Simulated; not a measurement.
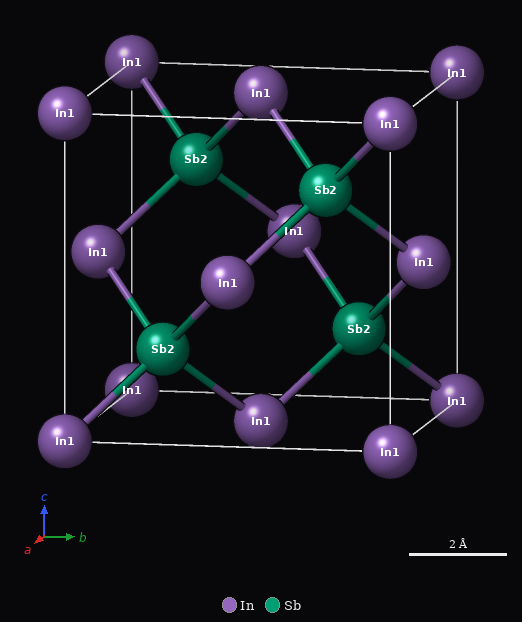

Fig. 1: The structure (ball-and-stick view of the cell 4 times as large as that of the calculation, set on its symmetry axes, seen slightly off an axis; atoms are numbered from 1 in the order of the input).

# InSb: one change and its effect

System: InSb (F-43m, 2 atoms in the cell).
Method of run 1: DFT, r2SCAN, plane waves, PAW, no spin polarisation.

The structure was built on a prototype by a generator. The geometry comes from this level: r2SCAN (a point of a series of strains). Text and figures count atoms from 1; the logs count them from 0 in places.

Input file, run 1:
```yaml
crystal:
  lattice:
    - [0.0, 3.4575905712, 3.4575905712]
    - [3.4575905712, 0.0, 3.4575905712]
    - [3.4575905712, 3.4575905712, 0.0]
  atoms:
    - { symbol: In, position: [0.0, 0.0, 0.0] }
    - { symbol: Sb, position: [0.25, 0.25, 0.25] }
kpoints:
  mp_grid: { grid: [6, 6, 6] }
  band_path:
    path:
      - [0.0, 0.0, 0.0]
      - [-0.5, -0.5, 0.0]
      - [-0.375, -0.375, 0.25]
      - [-0.375, 0.0, 0.375]
      - [0.0, 0.0, 0.5]
      - [-0.5, -0.25, 0.25]
    npoints: 1
hamiltonian:
  xc: r2scan
scf:
  occupations: { method: fermi_dirac, width: 0.02 }
  n_extra_bands: 4
output:
  forces: true
  stress: true
  eigenvalues: true
```

Hardware: 4 threads of an Arm (aarch64) CPU, shared host.

Output, shortened to warnings, some set-up lines, iterations and results (run 1):
```
Basis set: ecut = 500 eV, 2085 PW (Γ), exchange–correlation on 144×144×144 points (64 copies of the dense FFT grid, shifted against one another)
Symmetry: 24 space group operations
k-points: 16 of 216 (time reversal used)
Initial density: superposition of atomic densities (neutral atoms: chi_scale 0, normalization atom), corrected by the library's trained network
[...]
SCF iter   1: F=—  HF=-12111.212574 eV  |F-HF|=—  |Δ(HF+E_count)|=         —  Δρ=5.81e-3  dr2=1.43e-2  dr2_τ=3.45e-3  ethr=1.77e-3  ⟨swp⟩=6.6  Hψ=1669  notcnv=0
SCF iter   2: F=—  HF=-12111.214528 eV  |F-HF|=—  |Δ(HF+E_count)|=   1.95e-3  Δρ=1.99e-3  dr2=1.93e-3  dr2_τ=7.99e-5  ethr=5.09e-5  ⟨swp⟩=2.3  Hψ=632  notcnv=0
SCF iter   3: F=—  HF=-12111.215122 eV  |F-HF|=—  |Δ(HF+E_count)|=   5.94e-4  Δρ=6.88e-4  dr2=1.87e-4  dr2_τ=5.21e-6  ethr=6.90e-6  ⟨swp⟩=2.9  Hψ=440  notcnv=0
SCF iter   4: F=—  HF=-12111.215145 eV  |F-HF|=—  |Δ(HF+E_count)|=   2.32e-5  Δρ=8.73e-5  dr2=4.15e-6  dr2_τ=5.65e-8  ethr=6.67e-7  ⟨swp⟩=2.0  Hψ=382  notcnv=0
SCF iter   5: F=—  HF=-12111.215149 eV  |F-HF|=—  |Δ(HF+E_count)|=   4.64e-6  Δρ=3.45e-5  dr2=2.14e-6  dr2_τ=1.04e-8  ethr=1.48e-8  ⟨swp⟩=2.1  Hψ=514  notcnv=0
SCF iter   6: F=-12111.215149 eV  HF=-12111.215149 eV  |F-HF|=4.34e-9  |Δ(HF+E_count)|=   8.85e-7  Δρ=7.36e-6  dr2=2.89e-8  dr2_τ=1.18e-9  ethr=3.57e-10  ⟨swp⟩=4.8  Hψ=1530  …
SCF 1 converged in 6 iterations: F = -12111.215149 eV  dr2 = 2.89e-8
NSCF: frozen V_eff on 6 k-points
SCF converged after 6 iterations
Free energy (F): -12111.215149 eV
Harris-Foulkes:  -12111.215149 eV  (|F-HF|=4.34e-9)
Internal energy: -12111.214795 eV  (E = F + TS)
E sigma→0 (E₀):  -12111.214972 eV
Entropy (-TS):   -0.000354 eV (-0.177 meV/atom)
Fermi energy:    4.955172 eV
--- Per-component energies (eV) ---
  E_band       = -333.124881
  E_kinetic    = 445.104827
  E_local      = -3442.407367  (includes V_loc(G=0)·N_el)
  E_nonlocal   = 730.796557
  E_hartree    = 1472.925488
  E_xc         = -325.813489
  E_vxc        = -206.179459  (∫ρ·V_xc dr)
  E_paw        = -8786.871922  (= ΣΔE_a)
  E_vpaw       = -820.663458  (= ΣTr[D̂ρ^β])
  E_aug_tail   = 0.000007  (compensation charges beyond the density's cutoff)
  E_vtau       = 14.365040  (kinetic-family band-sum trace: ∫τ·v_τ [+ j·A + Jᵃ·Aᵃ] dr)
  E_ewald      = -2206.420479
  E_core_change = 1.471583  (= ΣΔE_core)
  E_smearing   = -0.000354  (= −TS)
  E_closure    = -0.000000  (closes the sum)
  Σ components = -12111.215149   (vs F -12111.215149, Δ=0.00e0)
--- Forces (eV/Å), atoms counted from 1 ---
  atom   1  In     0.00000000    -0.00000000     0.00000000
  atom   2  Sb    -0.00000000     0.00000000     0.00000000
  max |Σ_I F_I| component: 1.02e-16 eV/Å
--- Stress (GPa, compression-positive) ---
       -4.692812       0.000000      -0.000000
       -0.000000      -4.692812       0.000000
       -0.000000       0.000000      -4.692812
  P = ⅓ Tr σ = -4.6928 GPa (-46.928 kbar)
```

Run 2 used a changed input.

The two runs side by side:

| quantity | run 1 | run 2 |
| --- | --- | --- |
| outcome | converged | converged |
| free energy per atom (eV) | −6055.6076 | −6041.2278 |
| gap on the mesh (eV) | 0.00 | 0.00 |
| pressure (GPa) | −4.69 | −3.32 |
| largest force (eV/Å) | 0.000 | 0.000 |
| SCF iterations | 6 | 6 |
| irreducible k-points | 16 | 16 |
| plane waves at Γ | 2085 | 1639 |
| wall time (shared host) | 2 s | 0.99 s |

Which change of the input explains these differences?

The change (lines with − go, lines with + come):
```diff
-  xc: r2scan
+  xc: pbe
```

The total energies belong to different methods, so their difference says nothing on which is more stable or more accurate. The pressure goes from −4.69 to −3.32 GPa. The functional changes from r2SCAN to PBE. The number of SCF iterations is the same. The default cutoff goes from 500 to 420 eV with the change. The plane waves at Γ go from 2085 to 1639.

Output, shortened to warnings, some set-up lines, iterations and results (run 2):
```
Basis set: ecut = 420 eV, 1639 PW (Γ), exchange–correlation on 72×72×72 points (8 copies of the dense FFT grid, shifted against one another)
Symmetry: 24 space group operations
k-points: 16 of 216 (time reversal used)
Initial density: superposition of atomic densities (neutral atoms: chi_scale 0, normalization atom), corrected by the library's trained network
[...]
SCF iter   1: F=—  HF=-12082.456815 eV  |F-HF|=—  |Δ(HF+E_count)|=         —  Δρ=9.21e-4  dr2=1.01e-3  ethr=1.77e-3  ⟨swp⟩=6.3  Hψ=1543  notcnv=0
SCF iter   2: F=—  HF=-12082.455453 eV  |F-HF|=—  |Δ(HF+E_count)|=   1.36e-3  Δρ=4.89e-4  dr2=2.37e-4  ethr=3.61e-6  ⟨swp⟩=2.6  Hψ=744  notcnv=0
SCF iter   3: F=—  HF=-12082.455570 eV  |F-HF|=—  |Δ(HF+E_count)|=   1.17e-4  Δρ=1.68e-4  dr2=2.39e-5  ethr=8.46e-7  ⟨swp⟩=2.1  Hψ=493  notcnv=0
SCF iter   4: F=—  HF=-12082.455641 eV  |F-HF|=—  |Δ(HF+E_count)|=   7.02e-5  Δρ=6.78e-5  dr2=3.37e-6  ethr=8.52e-8  ⟨swp⟩=2.0  Hψ=361  notcnv=0
SCF iter   5: F=—  HF=-12082.455649 eV  |F-HF|=—  |Δ(HF+E_count)|=   8.74e-6  Δρ=3.76e-5  dr2=1.55e-6  ethr=1.20e-8  ⟨swp⟩=2.0  Hψ=513  notcnv=0
SCF iter   6: F=-12082.455649 eV  HF=-12082.455649 eV  |F-HF|=2.68e-8  |Δ(HF+E_count)|=   6.45e-7  Δρ=5.73e-6  dr2=1.58e-8  ethr=3.57e-10  ⟨swp⟩=4.6  Hψ=1454  notcnv=0
SCF 1 converged in 6 iterations: F = -12082.455649 eV  dr2 = 1.58e-8
NSCF: frozen V_eff on 6 k-points
SCF converged after 6 iterations
Free energy (F): -12082.455649 eV
Harris-Foulkes:  -12082.455649 eV  (|F-HF|=2.68e-8)
Internal energy: -12082.455295 eV  (E = F + TS)
E sigma→0 (E₀):  -12082.455472 eV
Entropy (-TS):   -0.000354 eV (-0.177 meV/atom)
Fermi energy:    5.163498 eV
--- Per-component energies (eV) ---
  E_band       = -314.114257
  E_kinetic    = 446.400335
  E_local      = -3440.278378  (includes V_loc(G=0)·N_el)
  E_nonlocal   = 729.189850
  E_hartree    = 1470.867318
  E_xc         = -351.819316
  E_vxc        = -192.879557  (∫ρ·V_xc dr)
  E_paw        = -8730.394649  (= ΣΔE_a)
  E_vpaw       = -798.287584  (= ΣTr[D̂ρ^β])
  E_aug_tail   = 0.000024  (compensation charges beyond the density's cutoff)
  E_ewald      = -2206.420479
  E_smearing   = -0.000354  (= −TS)
  E_closure    = 0.000000  (closes the sum)
  Σ components = -12082.455649   (vs F -12082.455649, Δ=0.00e0)
--- Forces (eV/Å), atoms counted from 1 ---
  atom   1  In     0.00000000     0.00000000    -0.00000000
  atom   2  Sb    -0.00000000     0.00000000    -0.00000000
  max |Σ_I F_I| component: 8.33e-17 eV/Å
--- Stress (GPa, compression-positive) ---
       -3.324915      -0.000000      -0.000000
       -0.000000      -3.324915       0.000000
       -0.000000       0.000000      -3.324915
  P = ⅓ Tr σ = -3.3249 GPa (-33.249 kbar)
```
